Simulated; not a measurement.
System: antifluorite-type Na₂S, space group Fm-3m (No. 225), 3 atoms in the primitive cell, relaxed with r2SCAN; unstrained, cubic a = 6.511 Å. The cell is strained along x with the other two lengths held; symmetry fixes the atoms. Points keep the names and reduced coordinates of the unstrained primitive cell. PBE, built-in PAW set, no spin polarisation, no spin-orbit coupling, 8×8×8 k mesh, 420 eV cutoff, Fermi-Dirac smearing of 0.02 eV.

At 0 % the lowest conduction levels at the points plotted lie 2.53 eV (Γ), 3.85 eV (X [010]/[001]), 3.85 eV (X [100]) and 4.85 eV (L) above the valence top at Γ.

### How does each level move from −2.78 % to +3.65 %?

Γ falls by 0.20 eV, X [010]/[001] falls by 0.04 eV, X [100] stays within 0.03 eV and L falls by 0.26 eV. Straight lines through the points have slopes of −32 at Γ, −5 at X [010]/[001], 0 at X [100] and −41 at L (meV for each 1 % of strain). The lowest is the one at Γ, over the whole range, so among these points the gap stays direct.

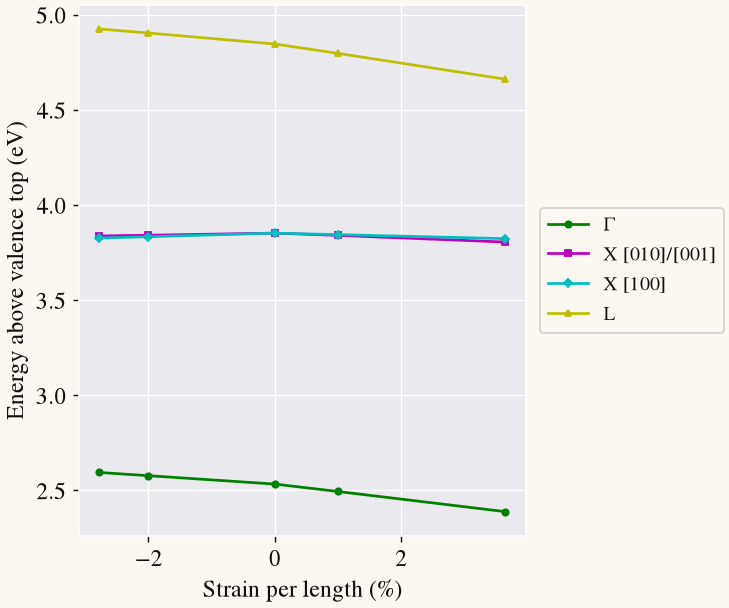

Lowest conduction level at each named k point, counted from the valence-band top at Γ. The names follow the standardised cell of this lattice; in reduced coordinates of the cell that was run, L is (0.5, 0.5, 0.5).

| strain | Γ (eV) | X [010]/[001] (eV) | X [100] (eV) | L (eV) |
| --- | --- | --- | --- | --- |
| −2.78 % | 2.59 | 3.84 | 3.83 | 4.92 |
| −2 % | 2.58 | 3.84 | 3.83 | 4.90 |
| 0 % | 2.53 | 3.85 | 3.85 | 4.85 |
| +1 % | 2.49 | 3.84 | 3.84 | 4.80 |
| +3.65 % | 2.39 | 3.81 | 3.82 | 4.66 |

The strain splits the threefold valence top at Γ, and levels count from its highest part. LDA, GGA and most meta-GGA functionals understate gaps. The cell was built by a generator and needn't be a form met in nature.

Time and hardware: 5 timed runs behind this (PBE single point; inputs of 3 atoms) took 0.87 to 4 s of wall time each (median 2.6 s), on 2 to 4 threads of Arm Neoverse N1 or Arm Neoverse V1 (where recorded). Some hosts were shared with other jobs. The program was a development build.
